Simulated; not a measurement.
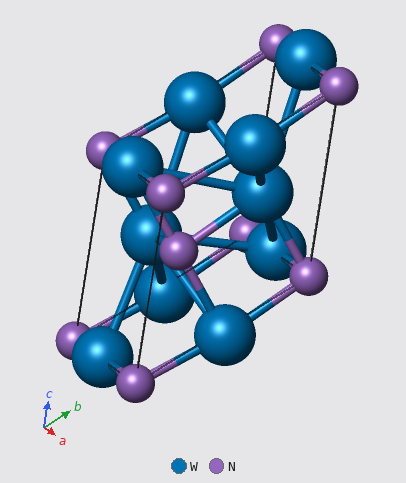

The image is a ball-and-stick drawing of a crystal, viewed slightly off an axis. Atoms at the boundary of the simulation cell (the box) are drawn once for each face, edge or corner they touch.

All computed values are from the program, DFT, PAW plane waves, PBE, spin-orbit. Settings: a kinetic-energy cutoff of 420 eV, k-points on a 5×5×5 grid, Fermi-Dirac smearing of 0.034 eV, no moments seeded, so the run stays non-magnetic, spinor wavefunctions.

**How charged are the atoms, by the Bader scheme?**

W +0.81 e; N -1.62 e.

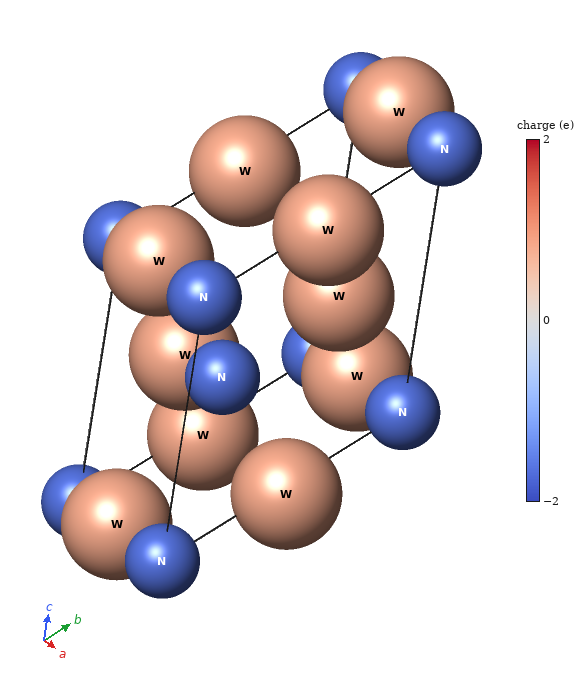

The atoms coloured by those charges.

The model was built from a generated cell, made by putting these elements into a known structure type (the compound may or may not exist in this form). The geometry is the end of a relaxation with DFT, PAW plane waves, PBE, spin-orbit.

At this level of theory the cell isn't at rest (compressed, at 5 GPa), so its distances can differ from those at equilibrium, the more so the softer the solid.

Time and hardware: the run behind this (6 atoms in its input) took 97 s on 2 threads of Intel Xeon 6975P-C (Granite Rapids), with a peak memory of 0.69 GiB. The host was shared, so the time is rough. The program was a development build.
